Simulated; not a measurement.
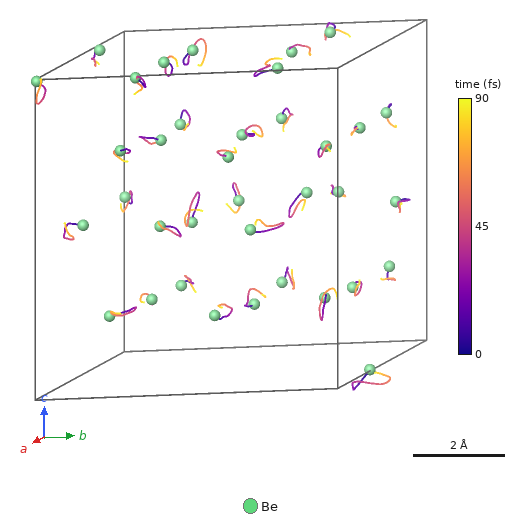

A Born-Oppenheimer molecular dynamics run of a 36-atom cell of Be, 90 fs long. It starts from the last geometry of an earlier run, with fresh velocities. Lines trace each atom's path, coloured by time; spheres stand at the starting positions. Seen slightly off an axis in the simulation cell.

Level of theory: DFT PBEsol, scalar-relativistic, plane waves, PAW. Run with plane-wave cutoff 420 eV; k-point mesh 2 × 2 × 2; Fermi-Dirac smearing 0.17 eV; low-accuracy preset; Langevin thermostat and barostat (NPT); set temperature 1400 K; time step 1.5 fs; friction 0.02 per fs; target pressure 0 GPa.

The input:
```yaml
accuracy: low
crystal:
  lattice:
    - [6.87, 0.0, 0.0]
    - [-3.435, 5.949595, 0.0]
    - [0.0, 0.0, 7.17686]
  atoms:
    - { symbol: Be, position: [-0.00901997, 0.00226175, -0.00660488] }
    - { symbol: Be, position: [0.13251856, 0.22755964, 0.2184605] }
    - { symbol: Be, position: [0.0104851, 0.00561765, 0.48414445] }
    - { symbol: Be, position: [0.12048347, 0.22082638, 0.71971033] }
    - { symbol: Be, position: [-0.00197361, 0.33115965, -0.00602703] }
    - { symbol: Be, position: [0.1543545, 0.56701485, 0.21957442] }
    - { symbol: Be, position: [0.0618045, 0.39687949, 0.46690159] }
    - { symbol: Be, position: [0.08892348, 0.54652276, 0.72228252] }
    - { symbol: Be, position: [0.09531745, 0.70898195, -0.01431604] }
    - { symbol: Be, position: [0.17758148, 0.92919056, 0.25958813] }
    - { symbol: Be, position: [0.03090325, 0.71751236, 0.47801207] }
    - { symbol: Be, position: [0.13278655, 0.90591974, 0.73321894] }
    - { symbol: Be, position: [0.35133127, 0.02219365, -0.00627834] }
    - { symbol: Be, position: [0.48197891, 0.23345269, 0.22772607] }
    - { symbol: Be, position: [0.33113532, -0.00473317, 0.48242965] }
    - { symbol: Be, position: [0.49513005, 0.26735324, 0.72564795] }
    - { symbol: Be, position: [0.39810999, 0.34363285, -0.0113518] }
    - { symbol: Be, position: [0.44980217, 0.56253567, 0.19643902] }
    - { symbol: Be, position: [0.3119369, 0.31602025, 0.43989445] }
    - { symbol: Be, position: [0.43197328, 0.5168894, 0.72360569] }
    - { symbol: Be, position: [0.35061207, 0.65710699, -0.03474281] }
    - { symbol: Be, position: [0.46170712, 0.89091441, 0.23830581] }
    - { symbol: Be, position: [0.41074122, 0.72470328, 0.53278807] }
    - { symbol: Be, position: [0.43163925, 0.90617684, 0.73134361] }
    - { symbol: Be, position: [0.61479322, -0.0066421, 0.00121241] }
    - { symbol: Be, position: [0.77415834, 0.17938411, 0.22181375] }
    - { symbol: Be, position: [0.66216255, 0.05905677, 0.4928746] }
    - { symbol: Be, position: [0.81089403, 0.22615502, 0.74207546] }
    - { symbol: Be, position: [0.71284359, 0.34111058, -0.00105698] }
    - { symbol: Be, position: [0.8227356, 0.54129, 0.21795387] }
    - { symbol: Be, position: [0.66663036, 0.31476939, 0.48104581] }
    - { symbol: Be, position: [0.7950659, 0.57801286, 0.70698452] }
    - { symbol: Be, position: [0.7065714, 0.71519646, -0.0336633] }
    - { symbol: Be, position: [0.77059494, 0.88979655, 0.25288929] }
    - { symbol: Be, position: [0.67800687, 0.61687848, 0.46110961] }
    - { symbol: Be, position: [0.76414027, 0.89260157, 0.72502956] }
basis:
  ecutwfc: 420.0
kpoints:
  mp_grid: { grid: [2, 2, 2] }
hamiltonian:
  xc: pbesol
scf:
  occupations: { method: fermi_dirac, width: 0.17 }
  lower_state_search: "off"
md:
  timestep: 1.5
  n_steps: 60
  ensemble: npt_langevin
  temperature: 1400.0
  initial_velocities: maxwell_boltzmann
  seed: 701561
  friction: 0.02
  pressure: 0.0
  fix_cell: [angles]
```

Command:
```bash
dft run input.yaml --threads 1 --pin off --max-ram 3072MiB --backend cpu --events-out ev --progress --plain --runs-dir out
```

> Describe the motion.

In the second half of the run the atoms are, in the root-mean-square, this far from where they began (common drift taken out): Be 0.35 Å. The run lasts only 90 fs, too short to tell vibration from diffusion. The mean temperature in the second half is 1397 K (standard deviation 171 K). The potential energy still changes at the end, so equilibrium isn't shown. The potential energy in the second half lies on average 26.3 meV per atom below the first frame. The mean pressure there is 0.7 GPa. The volume ends +6.1 % from the start. The conserved quantity stays between −0.41 and 0.4 meV per atom of its start. A straight-line fit has a slope that amounts to +0.095 meV per atom over 90 fs (under 0.1 % of the mean kinetic energy), and the ripple about it is 0.8 % of the kinetic energy's fluctuation. With a drift under 2 % and a ripple under 7 %, the integration is accurate.

Limits of the set-up: the k-point mesh may be coarse for a cell with partly filled bands; the program's low-accuracy preset was used.

The run took 7.8 min on 1 thread of Arm Neoverse V2, with other jobs on the host, peak memory 0.66 GiB.
